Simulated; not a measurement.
Run report: ZnHgTe2, Wannier-function calculation (part 1 of 2)

The run: Wannier-function calculation of ZnHgTe2 (R3m, 4 atoms in the cell). Method and program: maximally localised Wannier functions of r2SCAN bands, plane waves, PAW, no spin polarisation.

The structure was built on a prototype by a generator; it need not be a known phase. The geometry comes from this level: r2SCAN. It belongs to a series of runs on one base structure; here: metal d and anion p, disentangled.

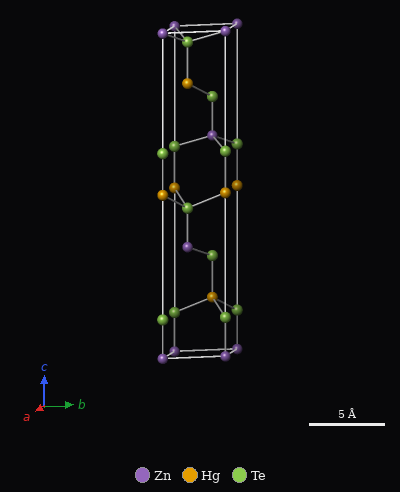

*The input geometry (ball-and-stick view of the cell 3 times as large as that of the calculation, set on its symmetry axes, seen slightly off an axis). An atom can appear more than once, as a periodic image.*

Near neighbours in the periodic cell (some may lie outside the picture): Zn has 4 Te at 2.64 to 2.71 Å; Hg has 4 Te at 2.81 to 2.82 Å; Te has 1 Hg at 2.82 Å and 3 Zn at 2.71 Å; Te has 3 Hg at 2.81 Å and 1 Zn at 2.64 Å.

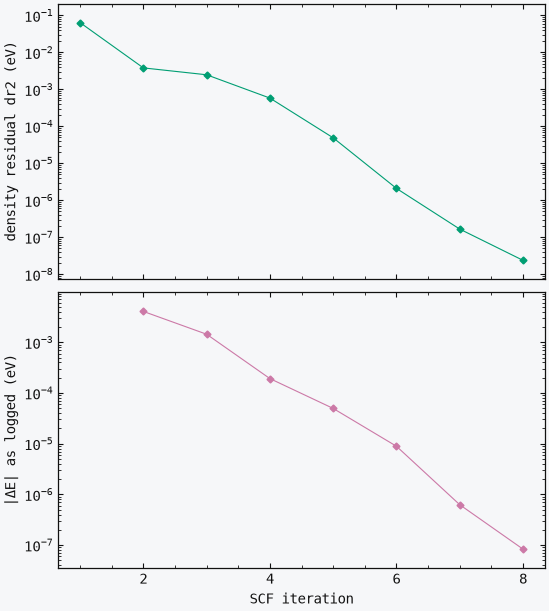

*Convergence of the self-consistent field: density residual dr2 and size of the energy change against the SCF iteration.*

The residual falls at every step.

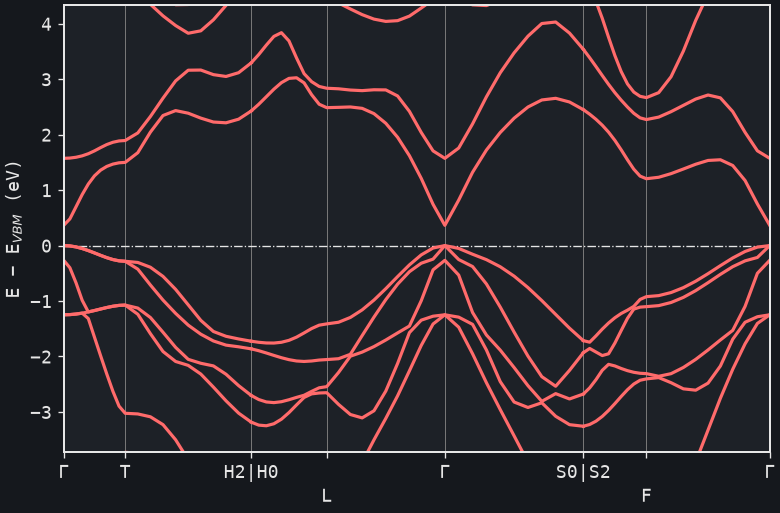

*Band structure along Γ–T–H2|H0–L–Γ–S0|S2–F–Γ, with energies from the valence-band top.*

There is a gap of 0.36 eV on this path, direct, at Γ.

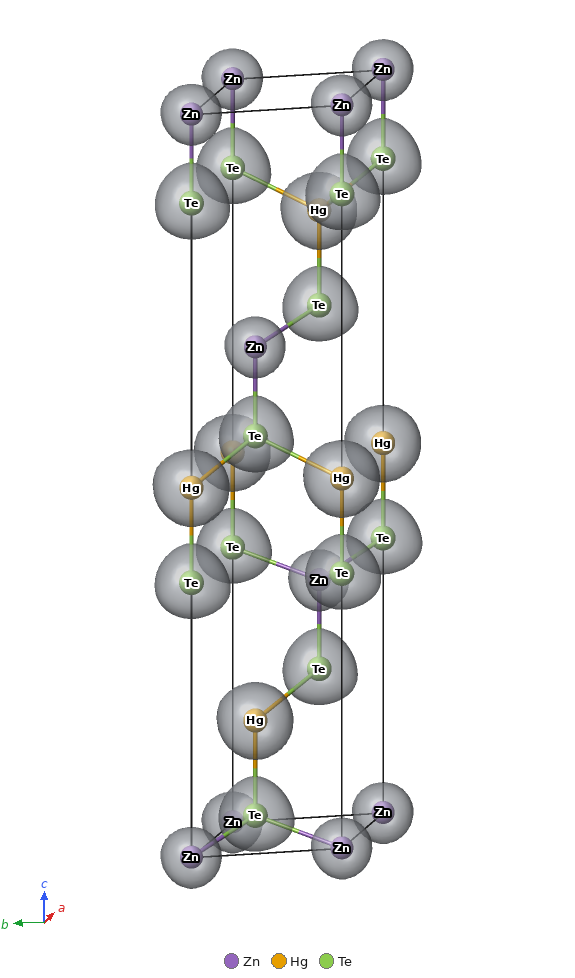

*Isosurface of the valence electron density at 0.5 e/Å³ (grey), seen at an oblique angle. Sticks mark near contacts. The outline is the cell set on symmetry axes.*

At this value the density breaks into separate islands; it holds about 80 % of the electrons treated as valence (semicore included). It is pinched off along the Zn–Te (2.64 Å), Hg–Te (2.81 Å) and Zn–Te (2.71 Å) contacts. On the grid the lowest density along these lines, outside the cores, is 0.37 e/Å³ (Zn–Te, 2.64 Å), 0.38 e/Å³ (Hg–Te, 2.81 Å) and 0.34 e/Å³ (Zn–Te, 2.71 Å). The fields are those of the smooth PAW valence density.

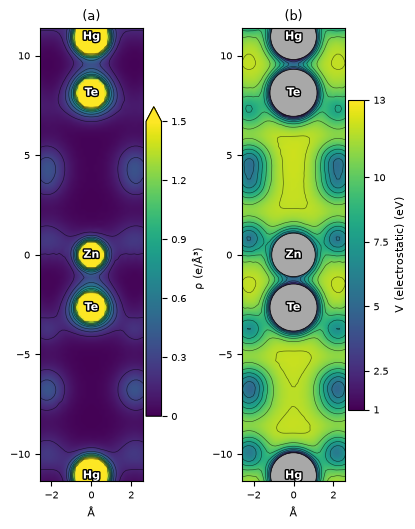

*(a) valence pseudo-density; (b) electrostatic potential (local pseudopotential plus Hartree) felt by an electron on the (100) plane of the conventional cell. Grey discs, where drawn, cover atomic cores.*

Zn–Te (2.64 Å): the density is about 0.41 e/Å³ at the midpoint, with its minimum of 0.37 e/Å³ about 1.1 Å from Zn. Hg–Te (2.82 Å): the density is about 0.37 e/Å³ at the midpoint. Away from the nuclei the density in this plane falls to 0.008 e/Å³ at its lowest. Outside the cores the potential energy rises away from the atoms and is highest about 2.6 Å from the nearest atoms; outside the discs it spans about 10 eV, and its zero is arbitrary.

The input and output of the run follow.

Input:
```yaml
crystal:
  lattice:
    - [2.2401699138, 1.2933627028, 7.3448153879]
    - [-2.2401699138, 1.2933627028, 7.3448153879]
    - [0.0, -2.5867254055, 7.3448153879]
  atoms:
    - { symbol: Zn, position: [1.0008910709, 0.0008910709, 0.0008910709] }
    - { symbol: Hg, position: [0.4979979627, 0.4979979627, 0.4979979627] }
    - { symbol: Te, position: [0.3701434247, 0.3701434247, 0.3701434247] }
    - { symbol: Te, position: [0.8809675415, 0.8809675415, 0.8809675415] }
kpoints:
  mp_grid: { grid: [6, 6, 6] }
  band_path:
    path:
      - [[0.0, 0.0, 0.0], [-0.5, -0.5, -0.5], [-0.5, -0.1873389114142, -0.8126610885858]]
      - [[-0.1873389114142, 0.1873389114142, -0.5], [-1.101277000789e-16, 3.123028576388e-17, -0.5], [0.0, 0.0, 0.0], [-1.122580126521e-16, 0.3436694557071, -0.3436694557071]]
      - [[-0.3436694557071, 6.246057152777e-17, -0.6563305442929], [-0.5, 6.246057152777e-17, -0.5], [0.0, 0.0, 0.0]]
    npoints: 10
hamiltonian:
  xc: r2scan
scf:
  occupations: { method: fermi_dirac, width: 0.02 }
  n_extra_bands: 16
output:
  forces: false
  stress: false
  eigenvalues: true
  wannier:
    kmesh: [4, 4, 4]
    projections:
      - { species: Hg, l: d, shell: 5 }
      - { species: Zn, l: d, shell: 3 }
      - { species: Te, l: p, shell: 5 }
    minimise: true
    write_hr: true
    conv_tol: 1.0e-08
    max_iter: 3000
    disentanglement: { window: [-2.56, 16.8], frozen_window: [1.44, 8.8] }
  write_density: true
  write_potential: true
  elf: true
  volumetric_format: npy
```

File wannier.win:
```
! dft wannier90 interface
! projections by site (counted from 0) and shell: 1 5D, 0 3D, 2 5P, 3 5P
! states of the run's bands (counted from 1): 1-46
num_bands = 46
num_wann  = 16
num_iter  = 2000
conv_tol = 1e-8
conv_window = 5
dis_win_min = -2.56
dis_win_max = 16.8
dis_froz_min = 1.44
dis_froz_max = 8.8
dis_num_iter = 10000
guiding_centres = true
ws_search_size = 3 2 2
write_hr = true

begin unit_cell_cart
Ang
       2.2401699138032356       1.2933627027814651        7.344815387897065
      -2.2401699138032356       1.2933627027814651        7.344815387897065
                      0.0       -2.586725405512931         7.34481538790587
end unit_cell_cart

begin atoms_frac
Zn              1.0008910709             0.0008910709             0.0008910709
Hg              0.4979979627             0.4979979627             0.4979979627
Te              0.3701434247             0.3701434247             0.3701434247
Te              0.8809675415             0.8809675415             0.8809675415
end atoms_frac

mp_grid = 4 4 4
```

Launch command:
```bash
dft run input.yaml --threads 4 --pin off --max-ram 3686MiB --backend cpu --events-out ev --progress --plain --runs-dir out
```

The program's output:
```
basis.fft_grid_basis auto: the FFT boxes are laid along the combinations [[1, -1, 0], [0, 1, 0], [0, -1, 1]] of the cell's own vectors, 4.480, 7.787 and 4.480 Å long. The dense box has 36×60×36 points. Along the cell's own vectors, as sized, it would have 60×60×60, 2.78 times as many. Of the 6 symmetry operations that the crystal satisfies within crystal.symmetry.tolerance (time reversal apart; of a slab, those that keep its plane) the dense box along the cell's own vectors carries 6, and the one as laid loses 4 of those. basis.fft_grid_basis: typed keeps the cell's own vectors: state it where this run's energies or levels are differenced outside the engine with another run's, or held beside a run that keeps those vectors. Those combinations have planes normal to reciprocal vector 3, as the cell's own vectors have. Each planar average written beside output.write_density, output.write_potential has a row for each plane of the box: 36. The volumetric files lie along those combinations, not along the cell's own vectors: a cube or XSF file states them, and fields.json those of NumPy files.
scf.n_extra_bands = 16 over 32 filled bands (N_el = 64.0): the run solves 48 bands
Engine: dft, aarch64-unknown-linux-gnu
Pseudopotentials: kind: paw
Pseudopotential: Zn, paw, valence charge 12, recommended cutoff 500 eV (meta_gga), Zn.paw
Pseudopotential: Hg, paw, valence charge 20, recommended cutoff 500 eV (meta_gga), Hg.paw
Pseudopotential: Te, paw, valence charge 16, recommended cutoff 500 eV (meta_gga), Te.paw
Functional definition: r2SCAN
  parameter k0 = 0.174
  parameter k1 = 0.065
  parameter a1 = 4.9479
  exchange = r2scan_x(k0 = k0, k1 = k1, a1 = a1)
  correlation = r2scan_c
Crystal: 4 atoms, lattice volume = 127.683 Å³
Basis set: ecut = 500 eV, 3261 PW (Γ), FFT grids on a1−a2, a2, −a2+a3, exchange–correlation on 144×240×144 points (64 copies of the dense FFT grid, shifted against one another)
Bands: 48, of which v1, the nominal top of the filled ones, is band 32 counted from 1 (31 counted from 0)
Symmetry: 6 space group operations
Space group: R3m (ITA 160), of the structure as read, at distance tolerance 5.0e-5 Å
k-points: 32 of 216 (time reversal used)
Non-local potential: Zn, projectors of the file, l = 0: 2, l = 1: 2, l = 2: 3, l = 3: 1
Non-local potential: Hg, projectors of the file, l = 0: 3, l = 1: 2, l = 2: 2, l = 3: 1
Non-local potential: Te, projectors of the file, l = 0: 2, l = 1: 2, l = 2: 2, l = 3: 2
PAW form: soft (Blöchl's): semilocal exchange-correlation on the pseudo side does not see the compensation charge
PAW frozen core: Zn, regenerated for the run's functional (the file was generated under x = pbe(κ = 0.804, μ = 0.2195149727645171), c = pbe(β = 0.06672455060314922))
PAW frozen core: Hg, regenerated for the run's functional (the file was generated under x = pbe(κ = 0.804, μ = 0.2195149727645171), c = pbe(β = 0.06672455060314922))
PAW frozen core: Te, regenerated for the run's functional (the file was generated under x = pbe(κ = 0.804, μ = 0.2195149727645171), c = pbe(β = 0.06672455060314922))
PAW one-centre angular grid: Zn, 590 points (default); XC on 261 of its mesh's 2673 points in the sphere
PAW one-centre angular grid: Hg, 590 points (default); XC on 160 Gauss nodes
PAW one-centre angular grid: Te, 590 points (default); XC on 160 Gauss nodes
Initial density: superposition of atomic densities (neutral atoms: chi_scale 0, normalization atom), corrected by the library's trained network
Initial wavefunctions: pseudopotential atomic-orbital guess
Functional: x = r2scan, c = r2scan; τ floored in thin density (d = 2e-4 eV/Å³)
```

The run behind this (4 atoms in its input) took 27 s of wall time on 4 threads of Arm Neoverse V2, with a peak memory of 0.94 GiB. The host was shared, so the time is rough. The program was a development build.
